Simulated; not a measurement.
## Cs$_{3}$Bi: geometry relaxation

- system: Cs$_{3}$Bi (Pm-3m, 4 atoms in the cell)
- method: DFT PBE, scalar-relativistic, plane waves, PAW, no spin polarisation

The structure was made by swapping elements on the sites of another compound; it need not be a known phase. It belongs to a series of runs on one base structure; here: Cu3Pd type (P4/mmm, No. 123).

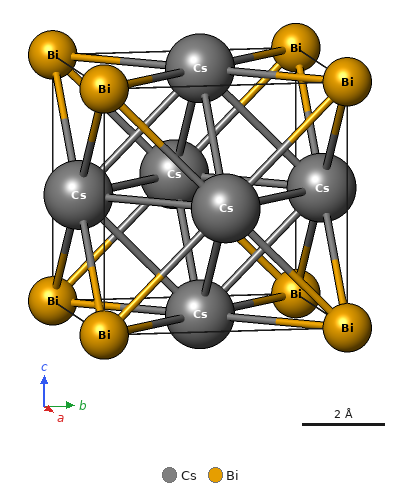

Fig. 1: The structure as given in the input (ball-and-stick view of the cell of the calculation, seen slightly off an axis).

The input
```yaml
crystal:
  lattice:
    - [6.0868111552, 0.0, 0.0]
    - [0.0, 6.0868111552, 0.0]
    - [0.0, 0.0, 6.0858257481]
  atoms:
    - { symbol: Cs, position: [0.0, 0.5, 0.5] }
    - { symbol: Cs, position: [0.5, 0.0, 0.5] }
    - { symbol: Cs, position: [0.5, 0.5, 0.0] }
    - { symbol: Bi, position: [0.0, 0.0, 0.0] }
basis:
  ecutwfc: 420
kpoints:
  mp_grid: { grid: [8, 8, 8] }
hamiltonian:
  xc: pbe
scf:
  occupations: { method: gaussian, width: 0.1 }
output:
  forces: true
  stress: true
  eigenvalues: true
  write_density: true
  write_potential: true
  elf: true
  volumetric_format: npy
relax:
  adjacent_minimum: "off"
  f_tol: 0.01
  max_steps: 80
  cell: { stress_tol: 0.05 }
```

Run as:
```bash
dft run input.yaml --threads 1 --pin off --max-ram 2560MiB --backend cpu --events-out ev --progress --plain --runs-dir out
```

What the program printed
```
Engine: dft, aarch64-unknown-linux-gnu
Pseudopotentials: kind: paw
Pseudopotential: Cs, paw, valence charge 9, recommended cutoff 420 eV (normal), Cs.paw
Pseudopotential: Bi, paw, valence charge 15, recommended cutoff 420 eV (normal), Bi.paw
Functional definition: PBE
  parameter kappa = 0.804
  parameter beta = 0.06672455060314922
  exchange = pbe_x(kappa = kappa, mu = beta*pi^2/3)
  correlation = pbe_c(beta = beta)
Crystal: 4 atoms, lattice volume = 225.475 Å³
Basis set: ecut = 420 eV, 4385 PW (Γ), exchange–correlation on 90×90×90 points (8 copies of the dense FFT grid, shifted against one another)
Bands: 26, of which v1, the nominal top of the filled ones, is band 21 counted from 1 (20 counted from 0)
Symmetry: 16 space group operations
Space group: P4/mmm (ITA 123), of the structure as read, at distance tolerance 6.1e-5 Å
k-points: 75 of 512
Non-local potential: Cs, projectors of the file, l = 0: 3, l = 1: 2, l = 2: 2, l = 3: 2
Non-local potential: Bi, projectors of the file, l = 0: 2, l = 1: 2, l = 2: 2, l = 3: 2
PAW form: soft (Blöchl's): semilocal exchange-correlation on the pseudo side does not see the compensation charge
PAW one-centre angular grid: Cs, 194 points (default); XC on 64 Gauss nodes
PAW one-centre angular grid: Bi, 590 points (default); XC on 64 Gauss nodes
Initial density: superposition of atomic densities (neutral atoms: chi_scale 0, normalization atom), corrected by the library's trained network
Initial wavefunctions: pseudopotential atomic-orbital guess
Functional: x = pbe(κ = 0.804, μ = 0.2195149727645171), c = pbe(β = 0.06672455060314922)
SCF iter   1: F=—  HF=-29409.646784 eV  |F-HF|=—  |Δ(HF+E_count)|=         —  Δρ=2.52e-3  dr2=1.03e-1  ethr=1.77e-3  ⟨swp⟩=9.2  Hψ=10212  notcnv=0
preconditioner: auto → Kerker (q_TF=auto, 2.062 Å⁻¹)  [metal: Δε(μ)=0.058 eV  Ē_g=9.559 eV  σ=0.100 eV  W_gap=0.30  n_scr=26 (ndim 8)  ℏωp=12.6 eV  f_vac=0.000  D(μ)=3.19/eV (n_scr^D=18)]
SCF iter   2: F=—  HF=-29409.636515 eV  |F-HF|=—  |Δ(HF+E_count)|=   1.03e-2  Δρ=1.16e-3  dr2=2.24e-2  ethr=2.45e-4  ⟨swp⟩=1.5  Hψ=2593  notcnv=0
SCF iter   3: F=—  HF=-29409.633396 eV  |F-HF|=—  |Δ(HF+E_count)|=   3.12e-3  Δρ=4.34e-4  dr2=1.82e-3  ethr=5.34e-5  ⟨swp⟩=2.0  Hψ=2141  notcnv=0
SCF iter   4: F=—  HF=-29409.633226 eV  |F-HF|=—  |Δ(HF+E_count)|=   1.69e-4  Δρ=1.87e-4  dr2=2.37e-4  ethr=4.34e-6  ⟨swp⟩=2.4  Hψ=3046  notcnv=0
SCF iter   5: F=—  HF=-29409.633232 eV  |F-HF|=—  |Δ(HF+E_count)|=   5.92e-6  Δρ=5.80e-5  dr2=1.92e-5  ethr=5.64e-7  ⟨swp⟩=2.5  Hψ=3339  notcnv=0
SCF iter   6: F=—  HF=-29409.633190 eV  |F-HF|=—  |Δ(HF+E_count)|=   4.25e-5  Δρ=1.70e-5  dr2=1.42e-6  ethr=4.57e-8  ⟨swp⟩=2.6  Hψ=3458  notcnv=0
SCF iter   7: F=—  HF=-29409.633190 eV  |F-HF|=—  |Δ(HF+E_count)|=   7.40e-7  Δρ=7.16e-6  dr2=2.64e-7  ethr=3.38e-9  ⟨swp⟩=2.0  Hψ=2282  notcnv=0
SCF iter   8: F=-29409.633191 eV  HF=-29409.633191 eV  |F-HF|=3.87e-9  |Δ(HF+E_count)|=   1.18e-7  Δρ=1.31e-6  dr2=5.67e-9  ethr=2.38e-10  ⟨swp⟩=15.0  Hψ=16243  notcnv=0
SCF 1 converged in 8 iterations: F = -29409.633191 eV  dr2 = 5.67e-9
  greatest PAW one-centre occupation: 0.986 electrons in one spin orbital (limit 2), on the Bi atom at site 3 (counted from 0), in its partial waves of l = 2
relax step   1: F+E_penalty+E_count = -29409.63319061 eV  Δ(F+E_penalty+E_count) = +0.000e0 eV  max|allowed force component| = 2.643e-29 eV/Å  Δτ_max = 0.0000 Å  P = +0.010 GPa  Ω = 225.475 Å³  (8 SCF iters, dr2 threshold 1.00e-7 eV, accepted)
Initial density: handed on by an earlier stage of this run
Initial wavefunctions: pseudopotential atomic-orbital guess (no wavefunctions were taken with the density)
iter 1 solved again at ethr=3.22e-6 eV; its pass at ethr=3.10e-3 eV (dr2=1.35e-3 eV) is discarded
SCF iter   1: F=—  HF=-29409.633231 eV  |F-HF|=—  |Δ(HF+E_count)|=         —  Δρ=5.91e-6  dr2=4.00e-8  ethr=3.22e-6  ⟨swp⟩=3.6  Hψ=15414  notcnv=0
eigensolver tolerance schedule: the retry pair's looser diagonalisation over-reported the residual by 33764.57 of it (diagonalisation noise at an unbounded share of the residual, at the tolerance the schedule requests for it); recorded, not acted on — ethr = c·dr2/N_el stays at c = 1.0e-1
preconditioner: auto → Kerker (q_TF=auto, 2.062 Å⁻¹)  [metal: Δε(μ)=0.017 eV  Ē_g=9.538 eV  σ=0.100 eV  W_gap=0.10  n_scr=26 (ndim 8)  ℏωp=12.6 eV  f_vac=0.000  D(μ)=4.03/eV (n_scr^D=26)]
SCF iter   2: F=—  HF=-29409.633191 eV  |F-HF|=—  |Δ(HF+E_count)|=   4.00e-5  Δρ=3.55e-6  dr2=1.72e-8  ethr=9.52e-11  ⟨swp⟩=3.8  Hψ=5818  notcnv=0
SCF iter   3: F=—  HF=-29409.633191 eV  |F-HF|=—  |Δ(HF+E_count)|=   4.50e-9  Δρ=2.26e-6  dr2=7.21e-9  ethr=4.09e-11  ⟨swp⟩=2.1  Hψ=2800  notcnv=0
SCF iter   4: F=—  HF=-29409.633191 eV  |F-HF|=—  |Δ(HF+E_count)|=  7.82e-10  Δρ=6.90e-7  dr2=9.01e-10  ethr=1.72e-11  ⟨swp⟩=2.0  Hψ=3304  notcnv=0
SCF iter   5: F=—  HF=-29409.633191 eV  |F-HF|=—  |Δ(HF+E_count)|=  6.08e-10  Δρ=9.75e-7  dr2=1.13e-9  ethr=2.14e-12  ⟨swp⟩=2.8  Hψ=3147  notcnv=0
SCF iter   6: F=—  HF=-29409.633191 eV  |F-HF|=—  |Δ(HF+E_count)|=  3.71e-10  Δρ=4.88e-7  dr2=2.60e-10  ethr=2.14e-12  ⟨swp⟩=2.0  Hψ=3075  notcnv=0
SCF iter   7: F=-29409.633191 eV  HF=-29409.633191 eV  |F-HF|=1.09e-11  |Δ(HF+E_count)|=  1.06e-10  Δρ=8.96e-8  dr2=8.12e-12  ethr=1.00e-12  ⟨swp⟩=6.9  Hψ=11713  notcnv=0
SCF 2 converged in 7 iterations: F = -29409.633191 eV  dr2 = 8.12e-12
relax step   2: F+E_penalty+E_count = -29409.63319061 eV  Δ(F+E_penalty+E_count) = -1.935e-9 eV  max|allowed force component| = 2.860e-29 eV/Å  Δτ_max = 0.0000 Å  P = +0.010 GPa  Ω = 225.475 Å³  stress off target by 1.09e-2 GPa  SCF on the basis re-selected at this cell (its energy is not comparable with the rows above)  (7 SCF iters)
```

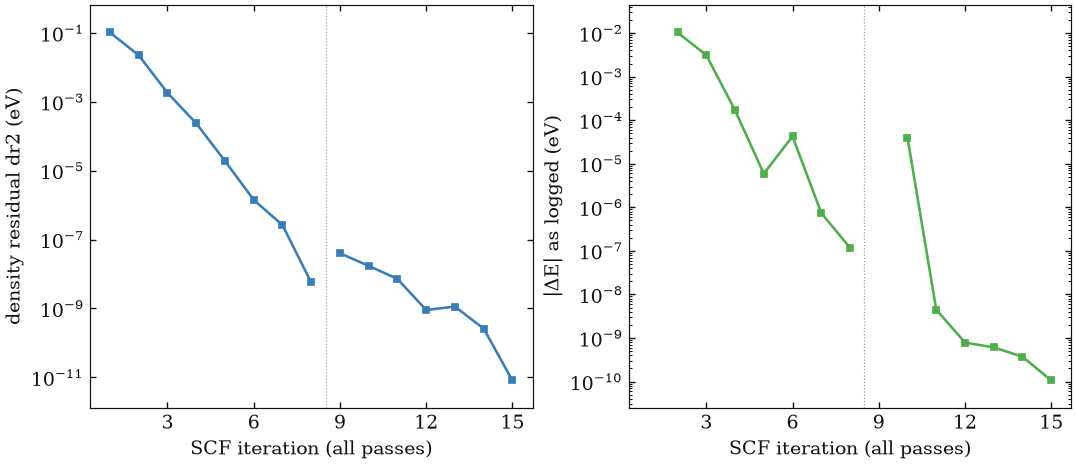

Fig. 2: Convergence of the self-consistent field: density residual dr2 and size of the energy change against the SCF iteration. The dotted lines part the SCF passes of the relaxation: geometry steps, rejected trials and re-solves on a re-selected basis. The passes take 8 and 7 iterations.

```
basis re-selected at this cell: Δ(F+E_penalty+E_count) = -1.935e-9 eV, ΔP = +0.000 GPa vs the last step (what re-selecting the basis moved, of the pressure what is left beyond the Pulay correction that the steps carried, after the strain that the cell walked since its last selection, with what the two solves' SCF thresholds leave and, on support functions, any second-order correction that the steps lacked; it is no measure of the basis error at this ecutwfc). This SCF's stress stands 1.09e-2 GPa from its target on what of the cell is left free (relax.cell.stress_tol is 5.00e-2 GPa) and its largest allowed force component is 2.86e-29 eV/Å (relax.f_tol is 1.00e-2 eV/Å): within both
SCF converged after 7 iterations
Free energy (F): -29409.633191 eV
Harris-Foulkes:  -29409.633191 eV  (|F-HF|=1.09e-11)
Internal energy: -29409.613048 eV  (E = F + TS)
E sigma→0 (E₀):  -29409.623119 eV
Entropy (-TS):   -0.020143 eV (-5.036 meV/atom)
Fermi energy:    5.423536 eV
--- Per-component energies (eV) ---
  E_band       = -321.501912
  E_kinetic    = 728.751957
  E_local      = -2745.363293  (includes V_loc(G=0)·N_el)
  E_nonlocal   = 648.892953
  E_hartree    = 958.572407
  E_xc         = -672.424234
  E_vxc        = -521.514121  (∫ρ·V_xc dr)
  E_paw        = -25864.252697  (= ΣΔE_a)
  E_vpaw       = -349.413836  (= ΣTr[D̂ρ^β])
  E_aug_tail   = -0.000444  (compensation charges beyond the density's cutoff)
  E_ewald      = -2463.789697
  E_smearing   = -0.020143  (= −TS)
  E_closure    = 0.000000  (closes the sum)
  Σ components = -29409.633191   (vs F -29409.633191, Δ=0.00e0)
--- Forces (eV/Å), atoms counted from 1 ---
  atom   1  Cs     0.00000000     0.00000000     0.00000000
  atom   2  Cs     0.00000000    -0.00000000    -0.00000000
  atom   3  Cs     0.00000000    -0.00000000    -0.00000000
  atom   4  Bi     0.00000000     0.00000000     0.00000000
  max |Σ_I F_I| component: 7.81e-29 eV/Å
--- Stress (GPa, compression-positive) ---
        0.009098       0.000000       0.000000
        0.000000       0.009098       0.000000
        0.000000       0.000000       0.010857
  P = ⅓ Tr σ = 0.0097 GPa (0.097 kbar)
--- Band table (eV; the first three rows and the last of 75) ---
  k-point 0: bands = ["-17.7572", "-17.6269", "-17.6265", "-15.6827", "-15.6827", "-15.6826", "-15.6805", "-15.6805", "-4.9878", "-4.9876", "-4.9876", "-4.3367", "-4.3367", "-4.3365", "-4.2215", "-4.2215", "-4.2215", "-3.5494", "4.5172", "5.6613", "5.6613", "5.6617", "6.7596", "6.8562", "6.8567", "7.0957"]
  k-point 1: bands = ["-17.7528", "-17.6313", "-17.6264", "-15.6827", "-15.6827", "-15.6826", "-15.6805", "-15.6805", "-4.9741", "-4.9741", "-4.9721", "-4.3436", "-4.3436", "-4.3399", "-4.2774", "-4.2309", "-4.2309", "-3.5103", "4.5761", "5.3865", "5.5857", "5.5857", "6.8888", "6.9657", "7.1340", "7.2503"]
  k-point 2: bands = ["-17.7406", "-17.6436", "-17.6262", "-15.6827", "-15.6827", "-15.6826", "-15.6806", "-15.6805", "-4.9387", "-4.9387", "-4.9244", "-4.4074", "-4.3677", "-4.3677", "-4.3483", "-4.2488", "-4.2488", "-3.4298", "4.5554", "5.2431", "5.4371", "5.4371", "7.1181", "7.2395", "7.2756", "7.6370"]
  k-point 74: bands = ["-17.6698", "-17.6691", "-17.6691", "-15.6824", "-15.6824", "-15.6824", "-15.6804", "-15.6804", "-5.4035", "-4.7606", "-4.7606", "-4.7599", "-4.4062", "-4.4061", "-4.0941", "-4.0941", "-4.0938", "-3.5136", "5.3505", "5.3505", "5.3505", "6.3168", "6.3168", "6.3171", "7.9017", "8.0954"]
--- Relaxed structure (1 steps of the walk, 1 accepted, 1 SCFs on fresh bases) ---
  F+E_penalty+E_count = -29409.63319061 eV   max|allowed force component| = 2.860e-29 eV/Å   (the final SCF, on the basis selected at the relaxed cell)
  cell:  # Å, volume = 225.4754 Å³
    - [6.0868111552, 0.0, 0.0]
    - [0.0, 6.0868111552, 0.0]
    - [0.0, 0.0, 6.0858257481]
  atoms:
    - { symbol: Cs, position: [0.0, 0.49999999999999994, 0.5] }
    - { symbol: Cs, position: [0.49999999999999994, 0.0, 0.5] }
    - { symbol: Cs, position: [0.49999999999999994, 0.49999999999999994, 0.0] }
    - { symbol: Bi, position: [0.0, 0.0, 0.0] }
```

Trajectory as extended XYZ (Å, eV, eV/Å), 2 frames, from step=1 to step=2
```
4
Lattice="6.0868 0.0000 0.0000 0.0000 6.0868 0.0000 0.0000 0.0000 6.0858" Properties=species:S:1:pos:R:3:forces:R:3 step=1 energy=-29409.63319 pressure_GPa=0.01
Cs    0.0000    3.0434    3.0429    0.0000   0.0000   0.0000
Cs    3.0434    0.0000    3.0429    0.0000   0.0000   0.0000
Cs    3.0434    3.0434    0.0000    0.0000   0.0000   0.0000
Bi    0.0000    0.0000    0.0000    0.0000   0.0000   0.0000
4
Lattice="6.0868 0.0000 0.0000 0.0000 6.0868 0.0000 0.0000 0.0000 6.0858" Properties=species:S:1:pos:R:3:forces:R:3 step=2 energy=-29409.63319 pressure_GPa=0.01
Cs    0.0000    3.0434    3.0429    0.0000   0.0000   0.0000
Cs    3.0434    0.0000    3.0429    0.0000   0.0000   0.0000
Cs    3.0434    3.0434    0.0000    0.0000   0.0000   0.0000
Bi    0.0000    0.0000    0.0000    0.0000   0.0000   0.0000
```

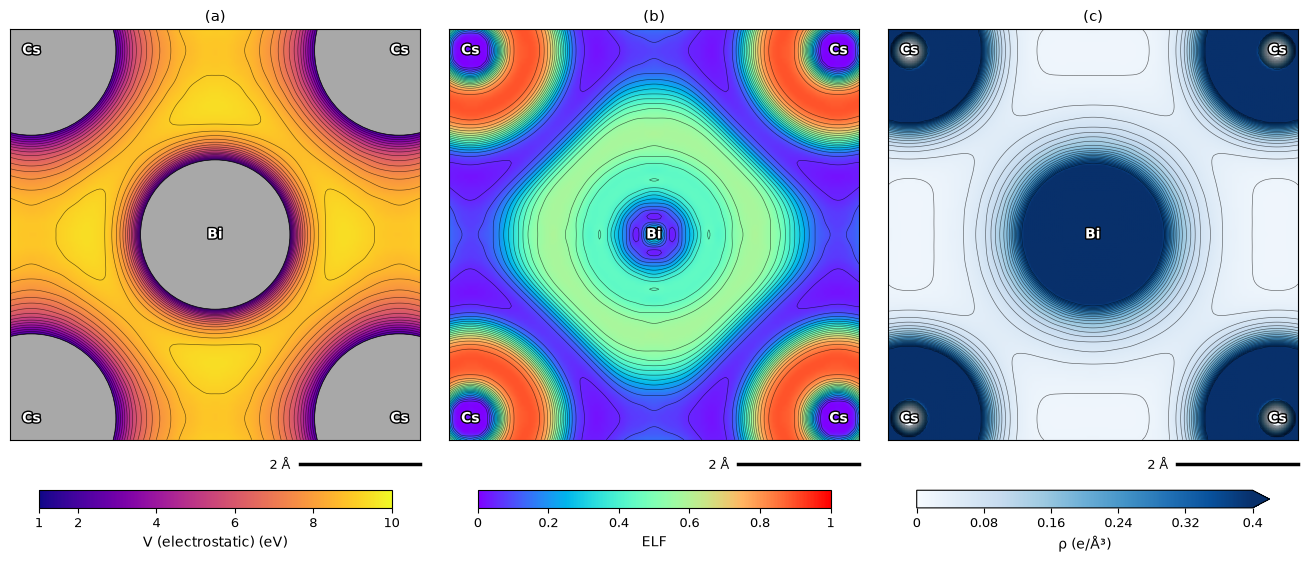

Fig. 3: (a) electrostatic potential (local pseudopotential plus Hartree) felt by an electron; (b) ELF; (c) valence electron density on the (001) plane of the conventional cell. Grey discs, where drawn, cover atomic cores. Cs–Bi (4.30 Å): the density is about 0.05 e/Å³ at the midpoint; the ELF peaks at about 0.60 in the valence shell of Bi, 1.6 Å from its nucleus, and drops to about 0.05 between the two atoms, which marks a largely ionic contact. Away from the nuclei the density in this plane falls to 0.02 e/Å³ at its lowest. The strong features right at Cs lie inside the PAW spheres (semicore, d or f shells) and say nothing about bonding. Outside the cores the potential energy rises away from the atoms and is highest about 2.1 Å from the nearest atoms; outside the discs it spans about 7 eV, and its zero is arbitrary. The fields are those of the smooth PAW valence density.

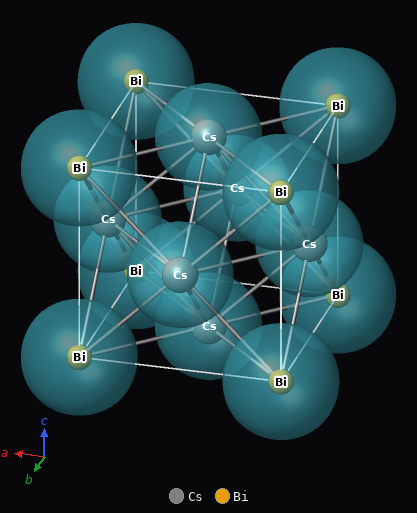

Fig. 4: Isosurface of the valence charge density (pseudo) at 0.1 e/Å³ (cyan), seen at an oblique angle. Sticks mark near contacts. The outline is the cell set on symmetry axes. At this value the density breaks into separate islands; it holds about 85 % of the electrons treated as valence (semicore included). It is pinched off along the Cs–Cs (4.30 Å) and Cs–Bi (4.30 Å) contacts. On the grid the lowest density along these lines, outside the cores, is 0.02 e/Å³ (Cs–Cs, 4.30 Å) and 0.05 e/Å³ (Cs–Bi, 4.30 Å).

Summary

| quantity | value |
| --- | --- |
| outcome | converged |
| space group (tolerance 0.01 Å) | Pm-3m (221) |
| electrons treated | 42 |
| free energy | −29409.6332 eV |
| Fermi energy | 5.424 eV |
| gap on the k-point mesh | none (metallic) |
| pressure | 0.01 GPa |
| final volume | 225.48 Å³ |
| largest force (length of the vector) at the end | under 0.001 eV/Å |
| final cell | a = 6.087 Å, b = 6.087 Å, c = 6.086 Å, α = 90.00°, β = 90.00°, γ = 90.00° |
| hardware | 1 thread of Arm Neoverse V1, 24 GiB of memory available, shared host |
| wall time | 83 s |
| peak memory | 0.67 GiB |

Notes

Spin–orbit coupling is left out, which matters for Bi.
